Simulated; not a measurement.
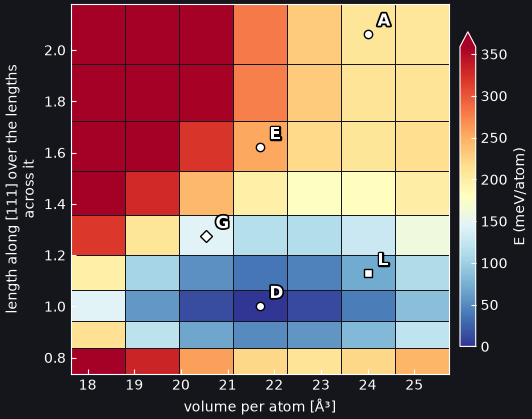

GdCu (Pm-3m, No. 221; 2 atoms in the cell). The energy is mapped over volume and the cell's shape. First axis: volume per atom. Second axis: length along [111] over the lengths across it, relative to the cubic cell. Nothing is relaxed (symmetry fixes all fractional coordinates). The scan uses a 7 × 9 grid. Points are written as (first, second). Energies: meV/atom, counted from the lowest grid point. Open f shells are treated without U or spin-orbit coupling. Theory: DFT PBE, scalar-relativistic, plane waves, PAW. Settings: cutoff 420 eV, k-mesh 14×14×14, gaussian smearing 0.15 eV, spin-polarised.

In the figure: one coloured cell a grid point, one colour for all values above the top of the scale, lettered points.

> Is A the lowest point of the computed grid?

No. A lies 209 meV/atom above the lowest grid point, which is at (21.69 Å³, 1.000).

> What kind of point is each of D, E, G, L: minimum, saddle, maximum or slope?

D: minimum; E: on a slope; G: on a slope; L: on a slope. (In these two coordinates alone; a stationary point may lie a little off the grid point.)

Timing: the run behind this (2 atoms in its input) took 30 min (wall time) on 4 threads of Intel Xeon at 2.7 GHz. The command was `dft run input.yaml --threads 4 --pin off --max-ram 10240MiB --backend cpu --events-out ev --progress --plain --runs-dir out`. The host was shared, so the time is rough. The program was a development build.
